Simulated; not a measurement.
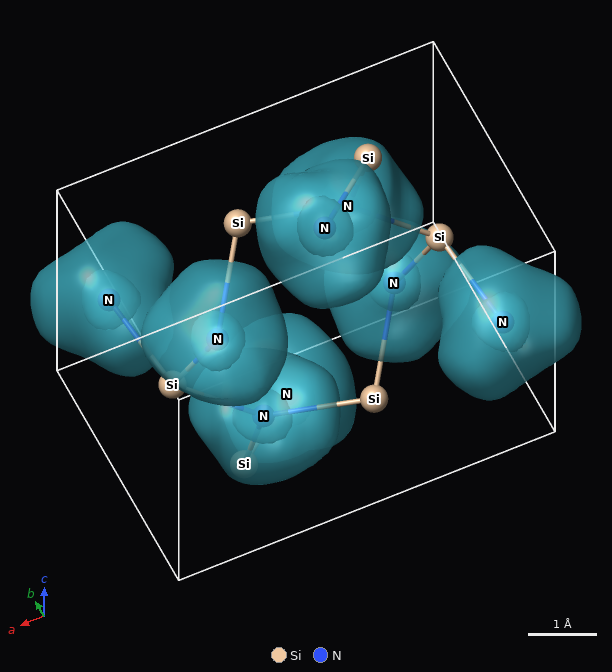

Si$_{3}$N$_{4}$. Isosurface of the ELF at 0.65 (cyan), seen at an oblique angle. Core shells and regions of very low density are left out. Sticks mark near contacts.

Space group P6₃/m; computed pressure about −3 GPa in this cell.

The calculation used an electronic-structure code, DFT, PBE, plane-wave PAW, default files, scalar-relativistic, frozen cores.

In a PAW calculation such maps are meaningful between the atoms, not at the nuclei.

Input

```
crystal:
  lattice:
    - [7.694945672, 0.0, 0.0]
    - [-3.847472836, 6.6640184327, 0.0]
    - [0.0, 0.0, 2.9404925377]
  atoms:
    - { symbol: Si, position: [0.767319911, 0.1735618874, 0.3256358182] }
    - { symbol: Si, position: [0.5937580236, 0.767319911, 0.8256358182] }
    - { symbol: Si, position: [0.8264381126, 0.5937580236, 0.3256358182] }
    - { symbol: Si, position: [0.232680089, 0.8264381126, 0.8256358182] }
    - { symbol: Si, position: [0.4062419764, 0.232680089, 0.3256358182] }
    - { symbol: Si, position: [0.1735618874, 0.4062419764, 0.8256358182] }
    - { symbol: "N", position: [0.0293608826, 0.3297475823, 0.325653152] }
    - { symbol: "N", position: [0.6996133003, 0.0293608826, 0.825653152] }
    - { symbol: "N", position: [0.6702524177, 0.6996133003, 0.325653152] }
    - { symbol: "N", position: [0.9706391174, 0.6702524177, 0.825653152] }
    - { symbol: "N", position: [0.3003866997, 0.9706391174, 0.325653152] }
    - { symbol: "N", position: [0.3297475823, 0.3003866997, 0.825653152] }
    - { symbol: "N", position: [0.3333333333, 0.6666666667, -0.1744669106] }
    - { symbol: "N", position: [0.6666666667, 0.3333333333, 0.3255330894] }
kpoints:
  mp_grid: { grid: [4, 4, 10] }
scf:
  occupations: { method: fermi_dirac, width: 0.02 }
hamiltonian:
  xc: pbe
  pseudopotentials: { kind: paw, frozen_core: stored }
output:
  forces: true
  stress: true
  populations: true
  efg: { quadrupole_moments_barn: { "N": 0.02044 } }
  write_density: true
  write_potential: true
  elf: true
  volumetric_format: npy
relax:
  f_tol: 0.02
  max_steps: 60
```

Launched as:

```sh
dft run input.yaml --threads 4 --pin off --max-ram 8192MiB --backend cpu --events-out ev --progress --plain --runs-dir out
```

Below, planes, directions and counts refer to the conventional cell (a = 7.69 Å, b = 7.69 Å, c = 2.94 Å, α = 90.00°, β = 90.00°, γ = 120.00°).

The fields are those of the relaxed geometry.

Q: Identify the bonds, lone pairs and shells in this picture.

A: The ELF exceeds this value in eight regions on N in which the atom's valence shell and bonds are merged, counted in one cell of 14 atoms. Regions shared between cells count once. Along the contacts the grid gives the following. Si–N (1.75 Å): the ELF peaks at about 0.90 between the atoms, as expected for a polar covalent bond.

Q: Metal or insulator at this level of theory?

A: It is gapped, with a Kohn–Sham gap of 4.2 eV on the k-point mesh, an upper bound to the gap of this method.

Timing: the run behind this (14 atoms in its input) took 6.6 s of wall time on 4 threads of Intel Xeon 6975P-C (Granite Rapids), with a peak memory of 0.59 GiB. The host was shared, and the program was a development build.
